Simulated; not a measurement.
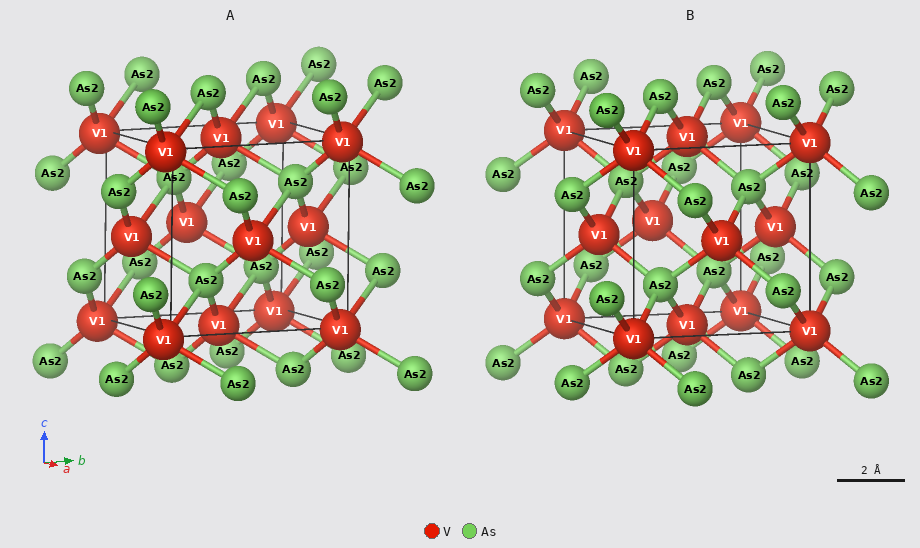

Two geometries of a crystal of VAs (built on the zincblende type): one is the relaxed structure, the other was perturbed away from it. Style: ball-and-stick. Shown: the conventional cell (4 times the calculation's cell), slightly off an axis. Lengths and directions refer to the drawn axes.

Method: DFT PBE, scalar-relativistic, plane waves, PAW. (plane-wave cutoff 420 eV; k-point mesh 12 × 12 × 12; occupations gaussian; smearing width 0.05 eV; collinear spin)

Question: Which is the distorted one, and what does the distortion cost?

Answer: Structure A is the perturbed one. The cell is strained by +2.0 % roughly along [1 −2 0], +0.6 % roughly along [2 1 3], −2.2 % along [3 2 −2] (volume +0.3 %) and atoms are displaced by 0.26 Å relative to the cell: As2 0.26 Å roughly along [0 3 1], V1 0.26 Å roughly along [0 −3 −1]. No relaxation follows. Energy change: +406 meV per atom. Pressure: 0.0 GPa before, 6.4 GPa after. The principal stresses (compression positive) are 28.3 GPa roughly along [1 0 1], −0.3 GPa roughly along [1 3 −1], −8.7 GPa along [2 −1 −2]. The largest forces, 3.3 eV/Å, act on V1 and As2; on As2 it points along [−1 −3 −1]. The forces mostly point back along the displacements (cosine −0.91). The absolute magnetisation per cell goes from 2.38 to 2.37 μB (net moment 2.00 and 2.00 μB). The gap on the k-mesh of 0.08 eV closes: the variant is metallic. Near-neighbour distances before and after: As–V 2.459 → 2.188 to 2.907 Å. The space group (tolerance 0.01 Å) goes from F-43m (No. 216) to P1 (No. 1).

Of two timed runs behind this (PBE single point; inputs of 2 atoms), the shorter took 8 s of wall time and the longer 98 s, on 2 threads of Arm Neoverse V2. Launch command: `dft run input.yaml --threads 2 --pin off --max-ram 2662MiB --backend cpu --events-out ev --progress --plain --runs-dir out`. The hosts were shared with other jobs. The program was a development build.
